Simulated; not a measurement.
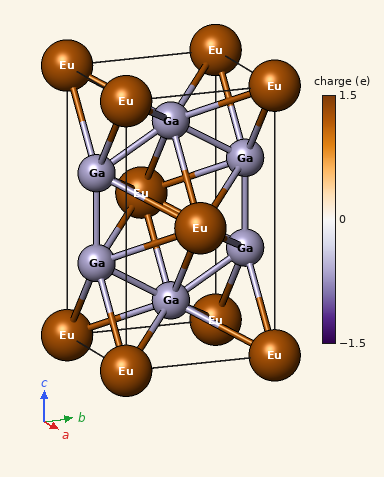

We look at a ball-and-stick model of the crystal slightly off an axis. Thin lines show the cell (the run's own, in a reduced setting), with boundary atoms drawn in all their periodic places. The atoms of this EuGa$_{2}$ cell are coloured by their Bader charge.

The calculation used DFT, PAW plane waves, PBE, with plane waves to 420 eV, k-points about 0.28 Å⁻¹ apart, Fermi-Dirac smearing of 0.1 eV, collinear spins. The state is ferromagnetic.

Q: Which atoms are positive and which negative?

A: Most positive: Eu; most negative: Ga. Charges: about Eu +1.3 e; Ga -0.6 e.

Note that this is a generated cell, made by putting these elements into a known structure type (the compound may or may not exist in this form), and that it hasn't been relaxed. A calculation with the program used it as input.

Cost: the run behind this (6 atoms in its input) took 3.6 min on one thread (processor not recorded). The program was a development build.
